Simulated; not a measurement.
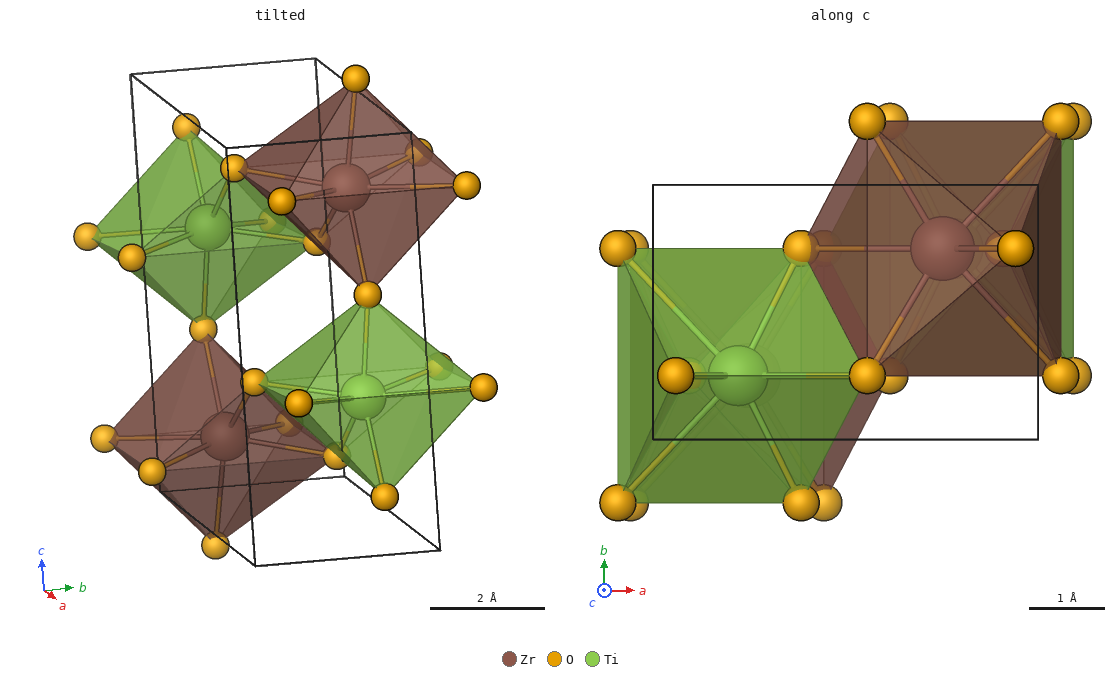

A polyhedral rendering, viewed slightly off an axis and along the c axis. Thin lines show the simulation cell, with boundary atoms drawn in all their periodic places. Some neighbours outside the box are added.

Full input:
```yaml
crystal:
  lattice:
    - [5.275309586, 0.0, -0.5895211207]
    - [0.0, 3.4190832238, 0.0]
    - [-0.8059669643, 0.0, 7.3222580475]
  atoms:
    - { symbol: Zr, position: [0.7518918728, 0.75, 0.8327987172] }
    - { symbol: Zr, position: [0.2481081272, 0.25, 0.1672012828] }
    - { symbol: O, position: [0.0587430895, 0.25, 0.873304087] }
    - { symbol: O, position: [0.556506023, 0.25, 0.8635776559] }
    - { symbol: O, position: [0.443493977, 0.75, 0.1364223441] }
    - { symbol: O, position: [0.9412569105, 0.75, 0.126695913] }
    - { symbol: Ti, position: [0.7789234615, 0.75, 0.3364811187] }
    - { symbol: Ti, position: [0.2210765385, 0.25, 0.6635188813] }
    - { symbol: O, position: [0.0910720431, 0.25, 0.3957725031] }
    - { symbol: O, position: [0.6153415509, 0.25, 0.3619598974] }
    - { symbol: O, position: [0.3846584491, 0.75, 0.6380401026] }
    - { symbol: O, position: [0.9089279569, 0.75, 0.6042274969] }
kpoints:
  mp_grid: { grid: [4, 4, 2] }
  band_path:
    path:
      - [0.0, 0.0, 0.0]
      - [0.0, 0.5, 0.0]
      - [0.0, 0.5, 0.5]
      - [0.0, 0.0, 0.5]
      - [-0.5, 0.0, 0.5]
      - [-0.5, 0.5, 0.5]
      - [-0.5, 0.5, 0.0]
      - [-0.5, 0.0, 0.0]
      - [0.317708, 0.0, -0.265625]
    npoints: 1
hamiltonian:
  xc: pbe0
scf:
  occupations: { method: fixed }
  n_extra_bands: 7
output:
  forces: true
  stress: true
  eigenvalues: true
```

All computed values are from DFT, PBE0, plane waves, PAW. Settings: 420 eV cutoff, k-points on a 4×4×2 grid, no spin polarisation.

What is the band gap, if any?

An insulator at this level, with a gap of 5.30 eV, indirect; the smallest direct gap is 5.32 eV.

Which way would the volume go on relaxing?

The computed pressure is -2.8 GPa (stretched: it would shrink).

Origin of the cell: a structure type filled with these elements by a generator (whether the compound takes this form wasn't checked). Earlier steps of the study may have refined or changed the cell and positions. A calculation with the program used it as input.

The PBE0 single point behind this (12 atoms in its input) took 2 min of wall time on one NVIDIA H100 GPU, with 2 threads of AMD EPYC 7R13 (Zen 3). The host was shared, and the program was a development build.
